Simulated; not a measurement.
Geometry optimisation.

Program: an electronic-structure code.

```
crystal:
  lattice:
    - [-1.4655809719, 1.4655809719, 1.4655809719]
    - [1.4655809719, -1.4655809719, 1.4655809719]
    - [1.4655809719, 1.4655809719, -1.4655809719]
  atoms:
    - { symbol: Cu, position: [0.0, 0.0, 0.0] }
basis:
  ecutwfc: 420
kpoints:
  mp_grid: { grid: [8, 8, 8] }
hamiltonian:
  xc: pbesol
scf:
  occupations: { method: gaussian, width: 0.1 }
  lower_state_search: "off"
output:
  forces: true
  stress: true
  eigenvalues: true
relax:
  adjacent_minimum: "off"
  f_tol: 0.04
  max_steps: 70
  cell: { stress_tol: 0.4 }
```

Q: How does the optimisation go?

A: The optimisation met its thresholds at geometry 4, counting the start as the first. The energy fell by about 57 meV/atom from the first step to the last. All forces vanish by symmetry, so only the cell moves. The volume shrinks from 12.6 to 11.4 Å³ per atom (−10 %), as the pressure goes from −13 GPa to −0.16 GPa.

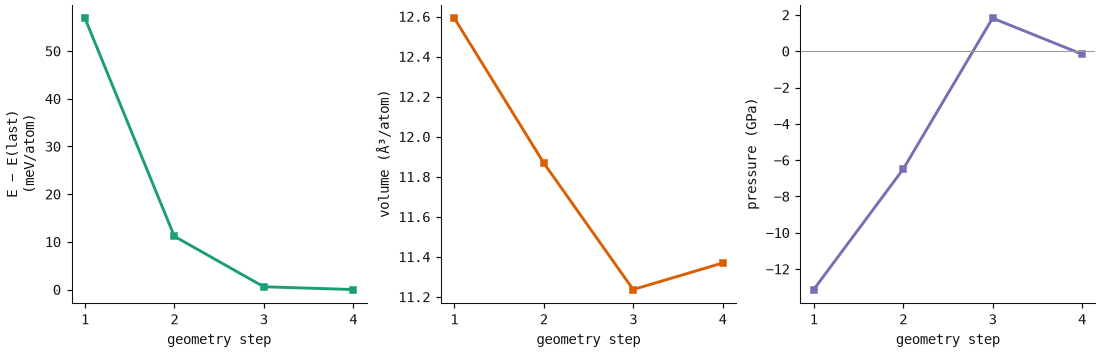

History of the run, step by step. Atoms and cell relax. A closing SCF on a freshly chosen basis isn't drawn.

Timing: the PBEsol cell relaxation behind this needed 2.6 s on one thread (processor not recorded). The program was a development build.
